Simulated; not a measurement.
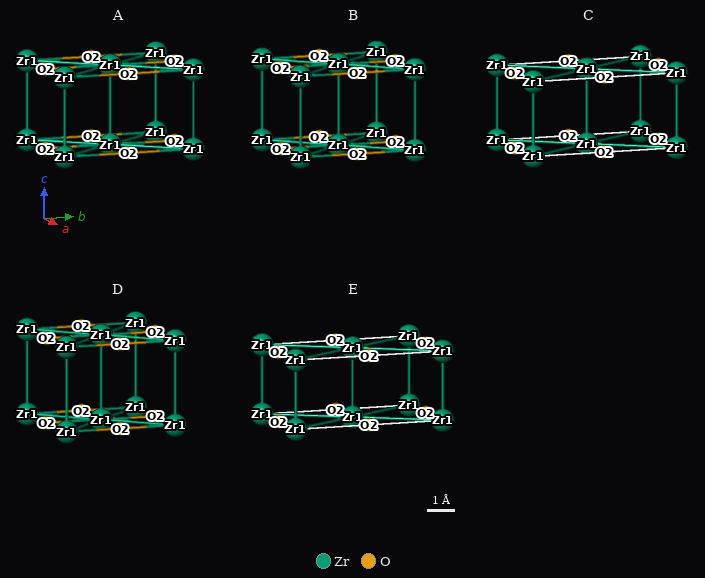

5 geometries from one relaxation of a crystal of ZrO (a generated structure, set up in Cmmm), in shuffled order. A ball-and-stick model of the conventional cell (2 times the calculation's cell), seen slightly off an axis. Lengths and directions refer to the drawn axes.

The run lets cell and atoms move.

Level of theory: Kohn-Sham DFT of a periodic cell, PBEsol0, built-in PAW. Settings: plane-wave cutoff 420 eV; k-point mesh 5 × 5 × 5; occupations fermi-dirac; smearing width 0.05 eV; no spin polarisation; cell and atoms relaxed; force threshold 0.01 eV/Å; at most 40 steps.

**Put them in the order of the run, from the start to the converged end.**

E, C, A, B, D. They are steps 0, 2, 4, 6, 18, at +3.258 eV per cell of the calculation, +1.754 eV per cell of the calculation, +0.969 eV per cell of the calculation, +0.287 eV per cell of the calculation relative to the last. The atoms keep their places relative to the cell (all moves are under 0.005 Å). The volume changes by +6.1 %, with a 3.653 → 4.286 Å (+17.3 %), b 5.838 → 4.318 Å (−26.0 %), c 2.620 → 3.203 Å (+22.3 %). Among the contacts that change: Zr1–O2 2.919 → 2.159 Å, Zr1–Zr1 2.620 → 3.203 Å, Zr1–Zr1 (another image) 3.443 → 3.042 Å, Zr1–O2 (another image) 1.827 → 2.143 Å. New near contacts form, among them: Zr1–O2 (2.92 → 2.16 Å). The space group stays Cmmm (No. 65). After 15 accepted moves (18 points after the start) the energy has fallen by 3.258 eV per cell of the calculation. All forces vanish by symmetry, so only the cell relaxes. The pressure goes from 54.57 to 0.01 GPa. At 3 points the geometry stayed and the basis and grid were re-selected for the new cell (energy shift of 0.131 eV per cell of the calculation at most each time). The run took 2.3 min on 1 × NVIDIA H100 80GB HBM3 with 2 threads of AMD EPYC 7R13 Processor (Zen 3), on a shared host, peak memory 2 GiB.

Limits of the set-up: the k-point mesh may be coarse for a cell with partly filled bands.
